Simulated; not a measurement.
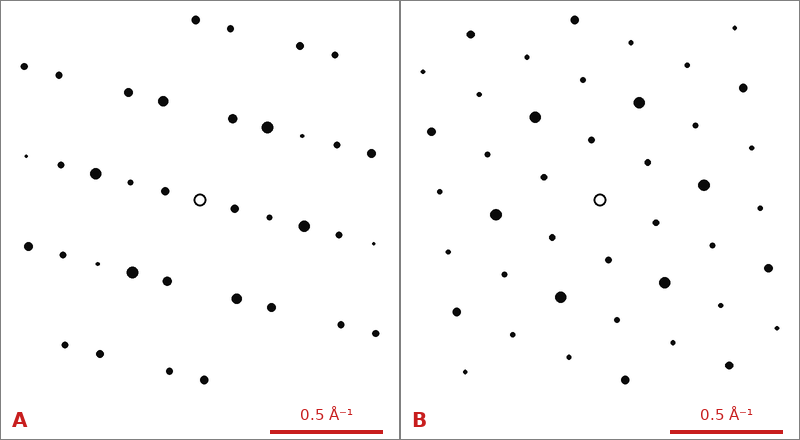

Kinematic electron diffraction patterns (200 kV, B = 0.5 Å², same scale, each along a low-index zone) of two structures of composition Ga2Os, each relaxed at zero pressure with DFT PBE, scalar-relativistic, plane waves, PAW.

The structures (standard cells):
1. P-3m1 (No. 164), a = 4.233 Å, c = 3.006 Å (hexagonal axes), 3 atoms; generated start, possibly hypothetical
2. R-3m (No. 166), a = 2.957 Å, c = 18.610 Å (hexagonal axes), 9 atoms; generated start, possibly hypothetical

Which pattern belongs to which structure, and along which zone?

Answer. A is structure 2 along [100] or an equivalent direction: oblique net of 0 0 3 at d = 6.20 Å and 0 -1 1 at d = 2.54 Å, 82.2° apart (some points of this net are extinct or too weak to see). B is structure 1 along [001]: hexagonal net of 1 -1 0 at d = 3.67 Å and 1 0 0 at d = 3.67 Å, 60.0° apart.

Rank the structures by their computed energy.

Answer. Structure 2 (R-3m, 15.66 Å³ an atom) is the lowest of these; structure 1 (P-3m1, 15.55 Å³ an atom) lies about 83 meV an atom higher. These are static energies at 0 K; other structures, not shown, may lie lower still.

Of two timed runs behind this (PBE cell relaxation; inputs of 3 atoms), the shorter took 67 s of wall time and the longer 3.2 min, on one thread of Arm Neoverse V2. Launch command: `dft run input.yaml --threads 1 --pin off --max-ram 2560MiB --backend cpu --events-out ev --progress --plain --runs-dir out`. The hosts were shared with other jobs. The program was a development build.
